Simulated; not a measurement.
# Geometry relaxation, with input and output: Li

The run: geometry relaxation of Li (Pm-3m, 1 atom in the cell). Method and program: DFT PBE, scalar-relativistic, plane waves, PAW, no spin polarisation.

The structure was made by a generator, so it may or may not be a known phase. Figures and captions count atoms from 1; the log counts them from 0 in places.

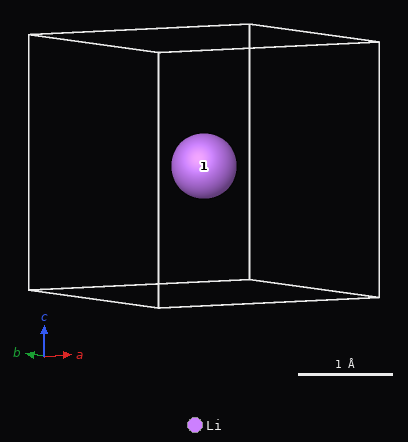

Figure 1. The structure as given in the input (ball-and-stick view of the cell of the calculation, seen at an oblique angle; atoms are numbered from 1 in the order of the input).

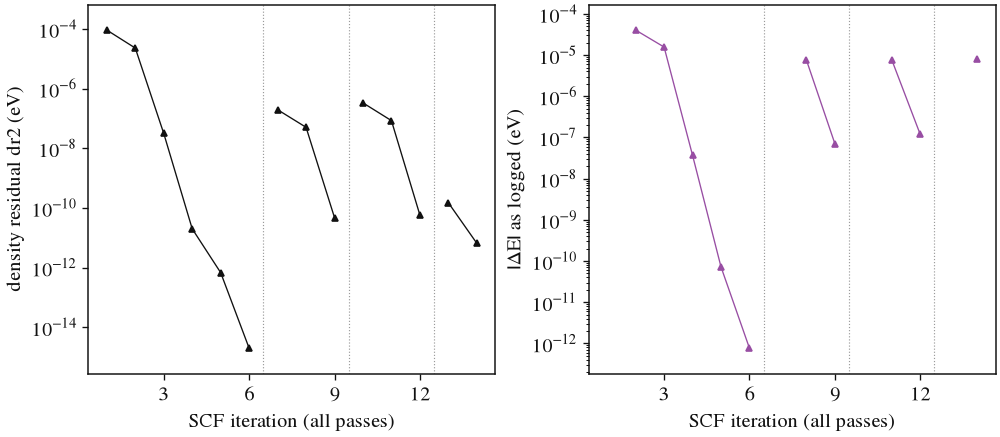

Figure 2. Convergence of the self-consistent field: density residual dr2 and size of the energy change against the SCF iteration. The dotted lines part the SCF passes of the relaxation: geometry steps, rejected trials and re-solves on a re-selected basis. The passes take 6, 3, 3 and 2 iterations.

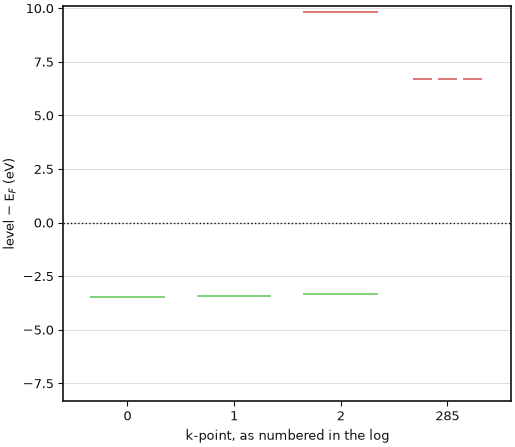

Figure 3. Kohn–Sham levels near the Fermi level (dotted) at the few k-points that the log prints; levels within 0.02 eV of each other stand side by side. The system is metallic on the full mesh.

These pictures come from the run below.

**The input**
```yaml
crystal:
  lattice:
    - [2.7410268459, 0.0, 0.0]
    - [0.0, 2.7410268459, 0.0]
    - [0.0, 0.0, 2.7410268459]
  atoms:
    - { symbol: Li, position: [0.5, 0.5, 0.5] }
basis:
  ecutwfc: 420
kpoints:
  mp_grid: { grid: [20, 20, 20] }
hamiltonian:
  xc: pbe
scf:
  occupations: { method: gaussian, width: 0.1 }
output:
  forces: true
  stress: true
  eigenvalues: true
relax:
  adjacent_minimum: "off"
  f_tol: 0.01
  max_steps: 80
  cell: { stress_tol: 0.05 }
```

Command:
```bash
dft run input.yaml --threads 1 --pin off --max-ram 2560MiB --backend cpu --events-out ev --progress --plain --runs-dir out
```

**What the program printed**
```
Engine: dft, x86_64-unknown-linux-gnu
Pseudopotentials: kind: paw
Pseudopotential: Li, paw, valence charge 3, recommended cutoff 420 eV (normal), Li.paw
Functional definition: PBE
  parameter kappa = 0.804
  parameter beta = 0.06672455060314922
  exchange = pbe_x(kappa = kappa, mu = beta*pi^2/3)
  correlation = pbe_c(beta = beta)
Crystal: 1 atoms, lattice volume = 20.594 Å³
Basis set: ecut = 420 eV, 389 PW (Γ), exchange–correlation on 40×40×40 points (8 copies of the dense FFT grid, shifted against one another)
Bands: 6, of which v1, the nominal top of the filled ones, is band 2 counted from 1 (1 counted from 0)
Symmetry: 48 space group operations
Space group: Pm-3m (ITA 221), of the structure as read, at distance tolerance 2.7e-5 Å
k-points: 286 of 8000
Non-local potential: Li, projectors of the file, l = 0: 3, l = 1: 2, l = 2: 1
PAW form: soft (Blöchl's): semilocal exchange-correlation on the pseudo side does not see the compensation charge
PAW one-centre angular grid: Li, 110 points (default); XC on 64 Gauss nodes
Initial density: superposition of atomic densities (neutral atoms: chi_scale 0, normalization atom), corrected by the library's trained network
Initial wavefunctions: pseudopotential atomic-orbital guess
Functional: x = pbe(κ = 0.804, μ = 0.2195149727645171), c = pbe(β = 0.06672455060314922)
SCF iter   1: F=—  HF=-204.568437 eV  |F-HF|=—  |Δ(HF+E_count)|=         —  Δρ=7.11e-4  dr2=9.15e-5  ethr=1.77e-3  ⟨swp⟩=4.2  Hψ=13306  notcnv=0
preconditioner: auto → none  [metal: Δε(μ)=0.080 eV  Ē_g=10.574 eV  σ=0.100 eV  W_gap=0.38  n_scr=0 (ndim 8)  ℏωp=8.2 eV  f_vac=0.000  D(μ)=0.39/eV (n_scr^D=0)]
SCF iter   2: F=—  HF=-204.568477 eV  |F-HF|=—  |Δ(HF+E_count)|=   4.05e-5  Δρ=3.55e-4  dr2=2.28e-5  ethr=3.05e-6  ⟨swp⟩=1.4  Hψ=4106  notcnv=0
iter 3 did not close the SCF: its close was put off for the readings that it lacked (scf_convergence_deferred on its scf_iter line)
SCF iter   3: F=-204.568493 eV  HF=-204.568493 eV  |F-HF|=3.71e-8  |Δ(HF+E_count)|=   1.57e-5  Δρ=1.33e-5  dr2=3.13e-8  ethr=7.60e-7  ⟨swp⟩=1.5  Hψ=1738  notcnv=0
iter 4 did not close the SCF: its close was put off for the readings that it lacked (scf_convergence_deferred on its scf_iter line)
SCF iter   4: F=-204.568493 eV  HF=-204.568493 eV  |F-HF|=6.65e-11  |Δ(HF+E_count)|=   3.70e-8  Δρ=4.85e-7  dr2=1.99e-11  ethr=1.04e-9  ⟨swp⟩=1.8  Hψ=1836  notcnv=0
iter 5 did not close the SCF: its close was put off for the readings that it lacked (scf_convergence_deferred on its scf_iter line)
SCF iter   5: F=-204.568493 eV  HF=-204.568493 eV  |F-HF|=6.82e-13  |Δ(HF+E_count)|=  7.22e-11  Δρ=1.04e-7  dr2=6.77e-13  ethr=1.00e-12  ⟨swp⟩=1.8  Hψ=1871  notcnv=0
SCF iter   6: F=-204.568493 eV  HF=-204.568493 eV  |F-HF|=1.14e-13  |Δ(HF+E_count)|=  7.67e-13  Δρ=5.55e-9  dr2=1.98e-15  ethr=1.00e-12  ⟨swp⟩=1.9  Hψ=5411  notcnv=0
SCF 1 converged in 6 iterations: F = -204.568493 eV  dr2 = 1.98e-15
  greatest PAW one-centre occupation: 1.000 electrons in one spin orbital (limit 2), on the Li atom at site 0 (counted from 0), in its partial waves of l = 0
relax step   1: F+E_penalty+E_count = -204.56849271 eV  Δ(F+E_penalty+E_count) = +0.000e0 eV  max|allowed force component| = 0.000e0 eV/Å  Δτ_max = 0.0000 Å  P = -0.113 GPa  Ω = 20.594 Å³  (6 SCF iters, dr2 threshold 1.00e-7 eV, accepted)
Crystal: 1 atoms, lattice volume = 20.510 Å³
Initial density: handed on by an earlier stage of this run
Initial wavefunctions: those handed on with the density
iter 1 solved again at ethr=6.69e-9 eV; its pass at ethr=3.10e-3 eV (dr2=2.01e-7 eV) is discarded
SCF iter   1: F=—  HF=-204.568532 eV  |F-HF|=—  |Δ(HF+E_count)|=         —  Δρ=2.53e-5  dr2=1.96e-7  ethr=6.69e-9  ⟨swp⟩=2.1  Hψ=16944  notcnv=0
preconditioner: auto → none  [metal: Δε(μ)=0.079 eV  Ē_g=10.601 eV  σ=0.100 eV  W_gap=0.38  n_scr=0 (ndim 8)  ℏωp=8.2 eV  f_vac=0.000  D(μ)=0.39/eV (n_scr^D=0)]
SCF iter   2: F=—  HF=-204.568540 eV  |F-HF|=—  |Δ(HF+E_count)|=   7.62e-6  Δρ=1.28e-5  dr2=5.04e-8  ethr=6.52e-9  ⟨swp⟩=2.0  Hψ=2018  notcnv=0
SCF iter   3: F=-204.568540 eV  HF=-204.568540 eV  |F-HF|=1.30e-11  |Δ(HF+E_count)|=   7.11e-8  Δρ=6.59e-7  dr2=4.72e-11  ethr=1.07e-9  ⟨swp⟩=3.1  Hψ=3697  notcnv=0
SCF 2 converged in 3 iterations: F = -204.568540 eV  dr2 = 4.72e-11
relax step   2: F+E_penalty+E_count = -204.56853998 eV  Δ(F+E_penalty+E_count) = -4.726e-5 eV  max|allowed force component| = 0.000e0 eV/Å  Δτ_max = 0.0000 Å  P = -0.064 GPa  Ω = 20.510 Å³  energy of the carried Pulay correction = +4.958e-7 eV  (3 SCF iters, dr2 threshold 3.21e-8 eV, accepted)
Crystal: 1 atoms, lattice volume = 20.400 Å³
iter 1 solved again at ethr=1.13e-8 eV; its pass at ethr=3.10e-3 eV (dr2=3.40e-7 eV) is discarded
SCF iter   1: F=—  HF=-204.568555 eV  |F-HF|=—  |Δ(HF+E_count)|=         —  Δρ=3.31e-5  dr2=3.32e-7  ethr=1.13e-8  ⟨swp⟩=2.1  Hψ=16933  notcnv=0
preconditioner: auto → none  [metal: Δε(μ)=0.077 eV  Ē_g=10.638 eV  σ=0.100 eV  W_gap=0.37  n_scr=0 (ndim 8)  ℏωp=8.2 eV  f_vac=0.000  D(μ)=0.39/eV (n_scr^D=0)]
SCF iter   2: F=—  HF=-204.568562 eV  |F-HF|=—  |Δ(HF+E_count)|=   7.68e-6  Δρ=1.67e-5  dr2=8.43e-8  ethr=1.11e-8  ⟨swp⟩=2.0  Hψ=2144  notcnv=0
SCF iter   3: F=-204.568562 eV  HF=-204.568562 eV  |F-HF|=1.91e-11  |Δ(HF+E_count)|=   1.19e-7  Δρ=8.04e-7  dr2=5.75e-11  ethr=3.43e-10  ⟨swp⟩=2.0  Hψ=5009  notcnv=0
SCF 3 converged in 3 iterations: F = -204.568562 eV  dr2 = 5.75e-11
relax step   3: F+E_penalty+E_count = -204.56856232 eV  Δ(F+E_penalty+E_count) = -2.234e-5 eV  max|allowed force component| = 0.000e0 eV/Å  Δτ_max = 0.0000 Å  P = +0.001 GPa  Ω = 20.400 Å³  energy of the carried Pulay correction = +1.140e-6 eV  (3 SCF iters, dr2 threshold 1.03e-8 eV, accepted)
Initial wavefunctions: pseudopotential atomic-orbital guess (no wavefunctions were taken with the density)
iter 1 solved again at ethr=3.19e-10 eV; its pass at ethr=3.10e-3 eV (dr2=9.58e-9 eV) is discarded
SCF iter   1: F=—  HF=-204.568553 eV  |F-HF|=—  |Δ(HF+E_count)|=         —  Δρ=1.21e-6  dr2=1.49e-10  ethr=3.19e-10  ⟨swp⟩=3.5  Hψ=18988  notcnv=0
SCF iter   2: F=-204.568561 eV  HF=-204.568561 eV  |F-HF|=3.37e-11  |Δ(HF+E_count)|=   8.09e-6  Δρ=3.60e-7  dr2=6.52e-12  ethr=1.00e-12  ⟨swp⟩=3.2  Hψ=6295  notcnv=0
SCF 4 converged in 2 iterations: F = -204.568561 eV  dr2 = 6.52e-12
relax step   4: F+E_penalty+E_count = -204.56856118 eV  Δ(F+E_penalty+E_count) = +1.138e-6 eV  max|allowed force component| = 0.000e0 eV/Å  Δτ_max = 0.0000 Å  P = +0.001 GPa  Ω = 20.400 Å³  stress off target by 7.88e-4 GPa  SCF on the basis re-selected at this cell (its energy is not comparable with the rows above)  (2 SCF iters)
basis re-selected at this cell: Δ(F+E_penalty+E_count) = +1.138e-6 eV, ΔP = +0.000 GPa vs the last step (what re-selecting the basis moved, of the pressure what is left beyond the Pulay correction that the steps carried, after the strain that the cell walked since its last selection, with what the two solves' SCF thresholds leave and, on support functions, any second-order correction that the steps lacked; it is no measure of the basis error at this ecutwfc). This SCF's stress stands 7.88e-4 GPa from its target on what of the cell is left free (relax.cell.stress_tol is 5.00e-2 GPa) and its largest allowed force component is 0.00e0 eV/Å (relax.f_tol is 1.00e-2 eV/Å): within both
SCF converged after 2 iterations
Free energy (F): -204.568561 eV
Harris-Foulkes:  -204.568561 eV  (|F-HF|=3.37e-11)
Internal energy: -204.566588 eV  (E = F + TS)
E sigma→0 (E₀):  -204.567575 eV
Entropy (-TS):   -0.001973 eV (-1.973 meV/atom)
Fermi energy:    0.940768 eV
--- Per-component energies (eV) ---
  E_band       = -91.946131
  E_kinetic    = 21.188247
  E_local      = -134.009068  (includes V_loc(G=0)·N_el)
  E_nonlocal   = -33.244517
  E_hartree    = 39.862008
  E_xc         = -10.063142
  E_vxc        = -12.953854  (∫ρ·V_xc dr)
  E_paw        = -21.014441  (= ΣΔE_a)
  E_vpaw       = -12.650960  (= ΣTr[D̂ρ^β])
  E_aug_tail   = 0.000011  (compensation charges beyond the density's cutoff)
  E_ewald      = -67.285687
  E_smearing   = -0.001973  (= −TS)
  E_closure    = -0.000000  (closes the sum)
  Σ components = -204.568561   (vs F -204.568561, Δ=0.00e0)
--- Forces (eV/Å), atoms counted from 1 ---
  atom   1  Li    -0.00000000    -0.00000000     0.00000000
  max |Σ_I F_I| component: 3.94e-31 eV/Å
--- Stress (GPa, compression-positive) ---
        0.000788      -0.000000      -0.000000
       -0.000000       0.000788       0.000000
       -0.000000      -0.000000       0.000788
  P = ⅓ Tr σ = 0.0008 GPa (0.008 kbar)
--- Band table (eV; the first three rows and the last of 286) ---
  k-point 0: bands = ["-45.8052", "-2.5298", "12.9191", "12.9191", "12.9191", "15.3015"]
  k-point 1: bands = ["-45.8046", "-2.4925", "12.1292", "12.9631", "12.9631", "15.3508"]
  k-point 2: bands = ["-45.8031", "-2.3807", "10.7913", "13.0946", "13.0946", "15.4985"]
  k-point 285: bands = ["-45.7456", "7.6465", "7.6465", "7.6465", "11.0895", "11.0895"]
--- Relaxed structure (3 steps of the walk, 3 accepted, 1 SCFs on fresh bases) ---
  F+E_penalty+E_count = -204.56856118 eV   max|allowed force component| = 0.000e0 eV/Å   (the final SCF, on the basis selected at the relaxed cell)
  cell:  # Å, volume = 20.4004 Å³
    - [2.732413963104788, 2.407412430484045e-34, -2.5679065925163143e-34]
    - [2.246918268451775e-34, 2.732413963104788, 0.0]
    - [-2.648153673532449e-34, 0.0, 2.732413963104788]
  atoms:
    - { symbol: Li, position: [0.5, 0.5, 0.5] }
```

**Trajectory as extended XYZ (Å, eV, eV/Å), 4 frames, from step=1 to step=4**
```
1
Lattice="2.7410 0.0000 0.0000 0.0000 2.7410 0.0000 0.0000 0.0000 2.7410" Properties=species:S:1:pos:R:3:forces:R:3 step=1 energy=-204.56849 pressure_GPa=-0.11
Li    1.3705    1.3705    1.3705    0.0000   0.0000   0.0000
1
Lattice="2.7373 0.0000 0.0000 0.0000 2.7373 0.0000 0.0000 0.0000 2.7373" Properties=species:S:1:pos:R:3:forces:R:3 step=2 energy=-204.56854 pressure_GPa=-0.06
Li    1.3686    1.3686    1.3686    0.0000   0.0000   0.0000
1
Lattice="2.7324 0.0000 0.0000 0.0000 2.7324 0.0000 0.0000 0.0000 2.7324" Properties=species:S:1:pos:R:3:forces:R:3 step=3 energy=-204.56856 pressure_GPa=0.00
Li    1.3662    1.3662    1.3662    0.0000   0.0000   0.0000
1
Lattice="2.7324 0.0000 0.0000 0.0000 2.7324 0.0000 0.0000 0.0000 2.7324" Properties=species:S:1:pos:R:3:forces:R:3 step=4 energy=-204.56856 pressure_GPa=0.00
Li    1.3662    1.3662    1.3662    0.0000   0.0000   0.0000
```

**Summary**

| quantity | value |
| --- | --- |
| outcome | converged |
| space group (tolerance 0.01 Å) | Pm-3m (221) |
| electrons treated | 3 |
| free energy | −204.5686 eV |
| Fermi energy | 0.941 eV |
| gap on the k-point mesh | none (metallic) |
| pressure | 0.00 GPa |
| final volume | 20.40 Å³ |
| largest force (length of the vector) at the end | under 0.001 eV/Å |
| final cell | a = 2.732 Å, b = 2.732 Å, c = 2.732 Å, α = 90.00°, β = 90.00°, γ = 90.00° |
| hardware | 1 thread of Intel Xeon @ 2.50GHz (Skylake/Cascade Lake), 12 GiB of memory available, shared host |
| wall time | 10 s |
| peak memory | 0.37 GiB |
